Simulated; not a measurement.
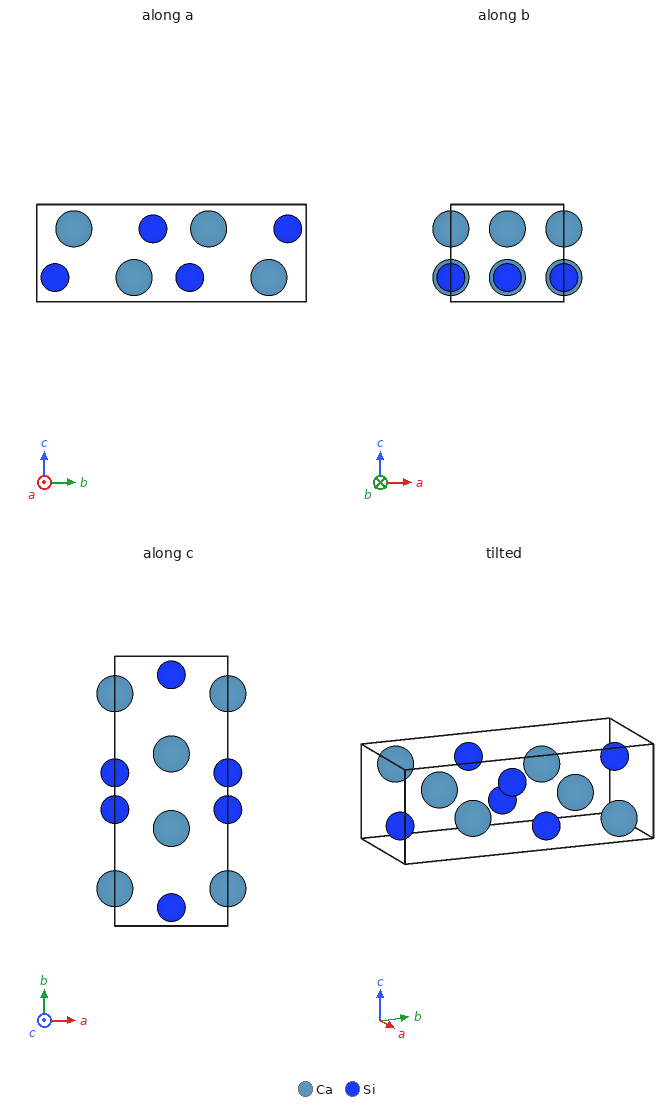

The figure gives a spheres-only picture of the atoms, viewed along the a axis, along the b axis, along the c axis and slightly off an axis. The wireframe shows the conventional unit cell.

Lattice parameters: a = 4.550 Å, b = 10.857 Å, c = 3.922 Å, α = 90.00°, β = 90.00°, γ = 90.00°. Put a along x and b in the xy plane.

Give the atomic positions as a POSCAR file, with free fractional coordinates to two decimals.

```
Ca Si
1.0
     4.550    0.000    0.000
     0.000   10.857    0.000
     0.000    0.000    3.922
Ca Si
4 4
Direct
  0.00 0.14 0.75
  0.50 0.36 0.25
  0.50 0.64 0.75
  0.00 0.86 0.25
  0.00 0.43 0.75
  0.50 0.07 0.25
  0.50 0.93 0.75
  0.00 0.57 0.25
```

The structure comes from a structure type known for this compound. It was relaxed at fixed volume with DFT PBEsol, scalar-relativistic, plane waves, PAW.

Run time: a run of the PBEsol fixed-volume relaxation behind this (4 atoms in its input) took 19 s of wall time on 4 threads of Arm Neoverse V1, with a peak memory of 0.5 GiB. The host was shared with other jobs. The program was a development build.
